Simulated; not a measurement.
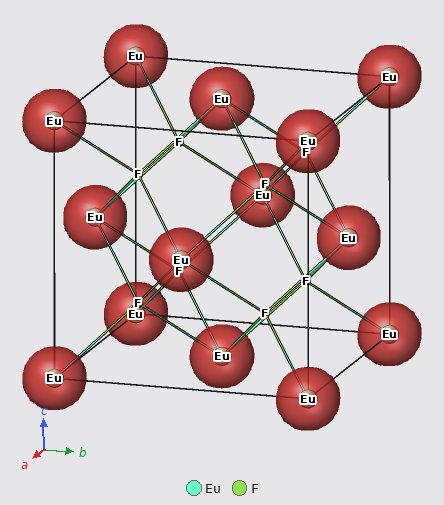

EuF2. Isosurface of the magnetisation density (up minus down) at +0.8 e/Å³ (red), seen slightly off an axis. Sticks mark near contacts.

Space group Fm-3m; started from the CdCl2 prototype, which need not be the ambient phase; changed on purpose from its base cell (volume × 1.040); computed pressure about −2 GPa in this cell; Hubbard U of 6 eV on Eu f only; spin-polarised.

The calculation used DFT PBE+U, scalar-relativistic, plane waves, PAW.

```
CELL_PARAMETERS angstrom
4.22962 -2.44197 3.45846
0.00000 4.88395 3.45846
-4.22962 -2.44197 3.45846
ATOMIC_POSITIONS crystal
Eu 0.00000 0.00000 0.00000
Eu 0.50000 0.00000 0.50000
Eu 0.00000 0.50000 0.50000
Eu 0.50000 0.50000 0.00000
F 0.24989 0.24989 0.24989
F 0.74989 0.24989 0.74989
F 0.24989 0.74989 0.74989
F 0.74989 0.74989 0.24989
F 0.25011 0.25011 0.75011
F 0.75011 0.25011 0.25011
F 0.25011 0.75011 0.25011
F 0.75011 0.75011 0.75011
```

> Describe the spin distribution.

The spin density sits on Eu: +6.8 μB (×4) in one cell of 12 atoms: parallel moments, as they must be, since the calculation's own cell holds one magnetic site. The cell of the calculation (3 atoms) carries 7.0 μB of net spin moment.

The PBE+U fixed-volume relaxation behind this (3 atoms in its input) took 18 s of wall time on 2 threads of Arm Neoverse V1, with a peak memory of 0.5 GiB. Launch command: `dft run input.yaml --threads 2 --pin off --max-ram 2662MiB --backend cpu --events-out ev --progress --plain --runs-dir out`. The host was shared, so the time is rough. The program was a development build.
